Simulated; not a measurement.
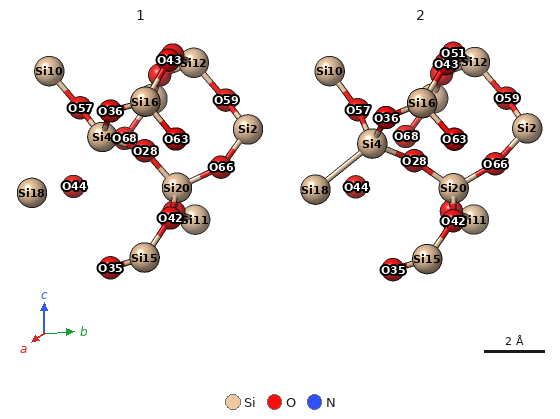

Two geometries of a defect cell of composition Si24O46N (cell charge −1), drawn at one scale. One is the start of a relaxation, the other its converged end. The picture is a ball-and-stick view of the atoms within 4.2 Å of the atom that moves most (axes of the cell of the calculation (origin shifted)), seen slightly off an axis.

All numbers below come from an electronic-structure code, DFT, PBEsol, PAW, plane waves. (plane-wave cutoff 420 eV; k-point mesh 1 × 1 × 1; mesh shifted by (0.25, 0.25, 0.25); collinear spin; atoms relaxed in a fixed cell; force threshold 0.03 eV/Å; at most 80 steps)

Question: Which one is relaxed?

Answer: Structure 2 is the relaxed one. The largest move is that of an O atom, 0.50 Å roughly along [1 −1 −1]. By element the largest moves are O 0.50 Å, Si 0.42 Å, N 0.30 Å. The cell doesn't change. Near-neighbour distances that change, for instance: Si–Si 3.009 → 2.454 Å, O–Si 1.658 → 1.614 Å, O–Si 1.584 → 1.623 Å, O–Si 1.603 → 1.617 Å. New near contacts form, among them: Si–Si (3.01 → 2.45 Å). Among the angles between lasting bonds that change: Si–O–Si 141.6° → 158.0°, Si–O–Si 145.0° → 157.1°, O–Si–O 105.9° → 114.0°. Over 8 geometry steps the energy falls by 2.697 eV per cell of the calculation. The largest force component goes from 3.3 to 0.021 eV/Å. The program noted that the starting moments weren't kept.

Limits of the set-up: the cell is charged, on a uniform background, and energies carry no finite-size correction.

The PBEsol relaxation behind this (71 atoms in its input) took 9.5 s (wall time) on one NVIDIA GB200 GPU, with 8 threads of Arm Neoverse V2. Command: `dft run in.yaml --threads 8 --pin off --max-ram 118750MiB --runs-dir r --events-out ev --progress --plain --backend cuda --devices 0, --max-vram 170GiB`. The host was shared with other jobs. The program was a development build.
